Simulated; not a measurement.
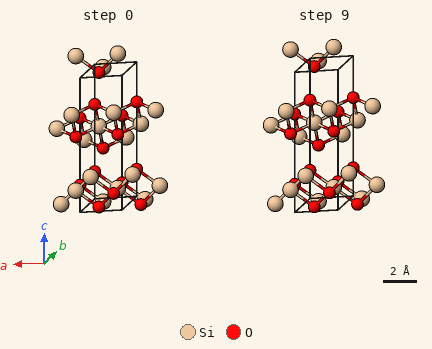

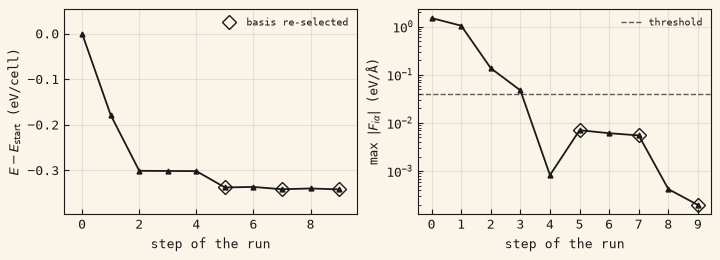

First and last geometry of a relaxation of a crystal of SiO2 (a generated structure, set up in P6_3mc) (coarse preliminary run), with the history of the run. Style: ball-and-stick. Shown: the cell of the calculation, from a free direction.

These are results of an electronic-structure code, DFT PBE+D3(BJ), scalar-relativistic, plane waves, PAW, not measurements. Set-up: plane-wave cutoff 420 eV; k-point mesh 6 × 6 × 2; occupations gaussian; smearing width 0.1 eV; no spin polarisation; cell and atoms relaxed; force threshold 0.04 eV/Å; at most 70 steps.

Read the history and describe the run.

Answer. It converged. Over 6 accepted moves (9 points after the start) the energy falls by 0.342 eV per cell of the calculation. Largest force component: 1.5 eV/Å at the start, 0.0002 eV/Å at the end. The pressure goes from 24.60 to 0.04 GPa. At 3 points the geometry stayed and the basis and grid were re-selected for the new cell (energy shift of 35.8 meV per cell of the calculation at most each time). The largest moves relative to the cell, 0.009 Å, are those of O atoms. Si stays in place. The volume changes by +10.3 %, with a = b 2.612 → 2.687 Å (+2.9 %), c 8.764 → 9.137 Å (+4.3 %). Some distances before and after: O–Si 1.749 → 1.801 Å. The space group stays P6_3mc (No. 186).

Run time: the PBE+D3(BJ) cell relaxation behind this (6 atoms in its input) took 13 s of wall time on one thread of Intel Xeon Platinum 8488C (Sapphire Rapids), with a peak memory of 0.38 GiB. Launch command: `dft run input.yaml --threads 1 --pin off --max-ram 2560MiB --backend cpu --events-out ev --progress --plain --runs-dir out`. The host was shared with other jobs. The program was a development build.
